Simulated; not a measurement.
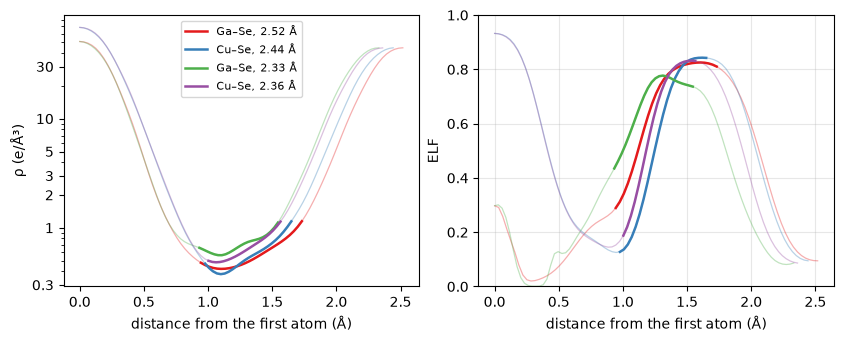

Figure. GaCuSe₂. Valence charge density (pseudo) and electron localisation function along straight lines between neighbouring atoms. Thin, pale parts lie inside the atomic spheres.

Space group P3m1; started from the I-III-VI2 ordering on wurtzite lattice prototype, which need not be the ambient phase; computed without spin polarisation.

Level of theory: DFT, r2SCAN+rVV10, plane waves, PAW.

The density is the valence pseudo-density of a PAW calculation; it isn't the true density close to the nuclei.

```
CELL_PARAMETERS angstrom
3.94567 0.00000 0.00000
-1.97283 3.41705 0.00000
0.00000 0.00000 6.46584
ATOMIC_POSITIONS crystal
Cu 0.33333 0.66667 0.98109
Ga 0.66667 0.33333 0.52472
Se 0.33333 0.66667 0.35890
Se 0.66667 0.33333 0.88528
```

Question: What can be read from the curves?

Answer: Ga–Se (2.52 Å): ρ is about 0.46 e/Å³ halfway; the ELF is about 0.70 at the midpoint.
Cu–Se (2.44 Å): ρ is about 0.44 e/Å³ halfway, with its minimum of 0.38 e/Å³ about 1.1 Å from Cu; the ELF is about 0.45 at the midpoint.
Ga–Se (2.33 Å): ρ at the midpoint is about 0.59 e/Å³; the ELF is about 0.70 at the midpoint.
Cu–Se (2.36 Å): the density is about 0.52 e/Å³ at the midpoint; the ELF is about 0.50 at the midpoint.

The r2SCAN+rVV10 single point behind this (4 atoms in its input) needed 41 s (wall time) on 2 threads of Arm Neoverse V2, with a peak memory of 0.75 GiB. Command: `dft run input.yaml --threads 2 --pin off --max-ram 2211MiB --backend cpu --events-out ev --progress --plain --runs-dir out`. The host was shared, and the program was a development build.
